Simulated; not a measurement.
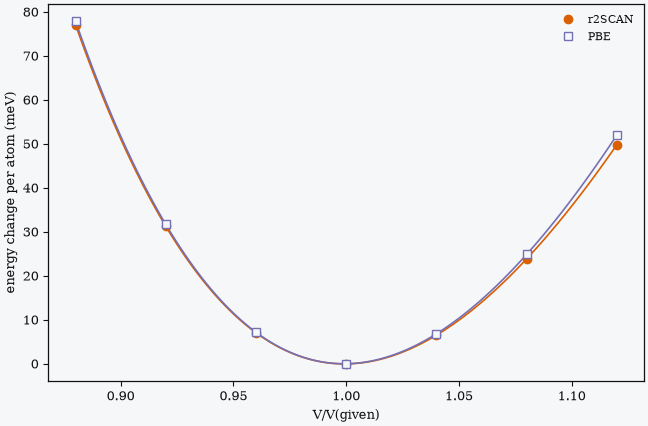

**Figure.** Energy change per atom against V/V(given), with one curve for each functional, for Si (space group P6/mmm).

Settings that differ: r2SCAN: wave cutoff 500 eV; PBE: wave cutoff 420 eV; V(given) differs: r2SCAN 14.40 Å³/atom, PBE 14.81 Å³/atom.

The fitted equilibrium volumes, smallest first, are r2SCAN 14.39, PBE 14.79 Å³/atom. The fitted bulk moduli, smallest first, are PBE 94.5, r2SCAN 94.6 GPa.

Calculation: plane-wave DFT, scalar-relativistic PAW made under PBE with cores redone for the functional, no dispersion; the given relaxed cell is scaled uniformly, energy at zero smearing counts from the unscaled cell, pressure at the given Fermi-Dirac smearing is positive in compression. All runs: no spin polarisation.

| setting | value |
| --- | --- |
| smearing width | 0.1 eV |
| k mesh | 9×9×14 |

Time and hardware: 14 timed runs behind this (inputs of 3 atoms) took 5 to 12 s of wall time each (median 7 s), on one thread of Intel Xeon Platinum 8259CL (Skylake/Cascade Lake). The hosts were shared, and the program was a development build.
